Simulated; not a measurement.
System: AlGaN2 (ordered alloy on wurtzite lattice), space group P3m1 (No. 156), 4 atoms in the cell, relaxed with r2SCAN; a = 3.143 Å, c = 5.093 Å (hexagonal axes). Starting point: PBE, built-in PAW set, no spin polarisation, no spin-orbit coupling, 6×6×4 k mesh, 420 eV cutoff, fixed occupations. Many-body step: G0W0 with empty bands 130, screening cutoff 120 eV and frequency treatment contour deformation.

In PBE the smallest gap over these k points is 2.89 eV, with direct gaps of 2.89 eV at Γ, 5.14 eV at A and 5.98 eV at L.

Question: What does G0W0 give?

Answer: Over the k points that were corrected, the smallest gap goes from 2.89 eV in PBE (direct at Γ) to 4.26 eV in G0W0 (direct at Γ), a change of +1.37 eV (+47 %). Counted from the valence top, the lowest empty level moves by +1.37 eV at Γ, +1.53 eV at A and +1.23 eV at L; over the 16 points that were corrected the shifts run from +1.00 to +1.53 eV: a spread of 0.53 eV on a mean of 1.34 eV, so one scissor shift doesn't describe this level. Only two empty levels a point were corrected, so a higher one could drop under them. The top filled level also moves against the valence top, by −0.32 eV at K. Down to 2.7 eV under the top, the filled levels drop by about 0.12 eV more for each eV of depth, so the valence band is stretched by about 12 %.

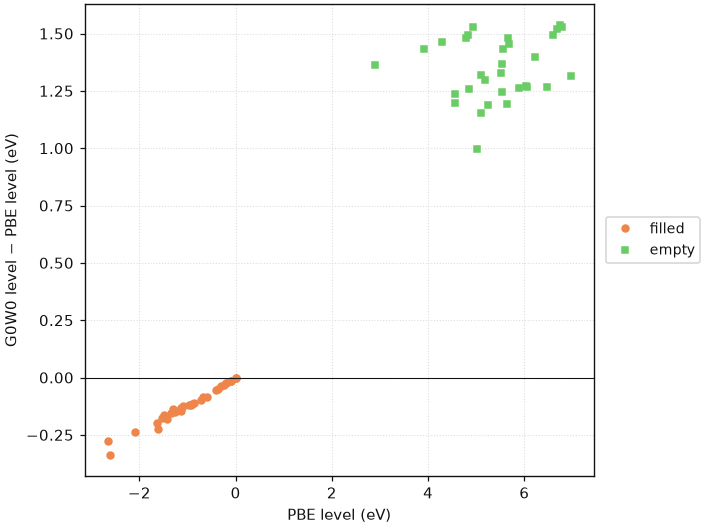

Change of each level from PBE to G0W0 against its PBE energy, both sets counted from their own valence top.

| k point | PBE direct gap (eV) | G0W0 direct gap (eV) |
| --- | --- | --- |
| Γ | 2.89 | 4.26 |
| A | 5.14 | 6.69 |
| L | 5.98 | 7.39 |

The filled d shell of Ga makes such GW gaps lie low. The k mesh is thin for GW. The cell was built by a generator and needn't be a form met in nature. Bands, cutoffs and mesh are finite, so these values aren't at the basis limit.

The run behind this (4 atoms in its input) took 3.7 min of wall time on 2 threads of Arm Neoverse N1. The command was `dft run input.yaml --threads 2 --pin off --max-ram 2211MiB --backend cpu --events-out ev --progress --plain --runs-dir out`. The host was shared with other jobs. The program was a development build.
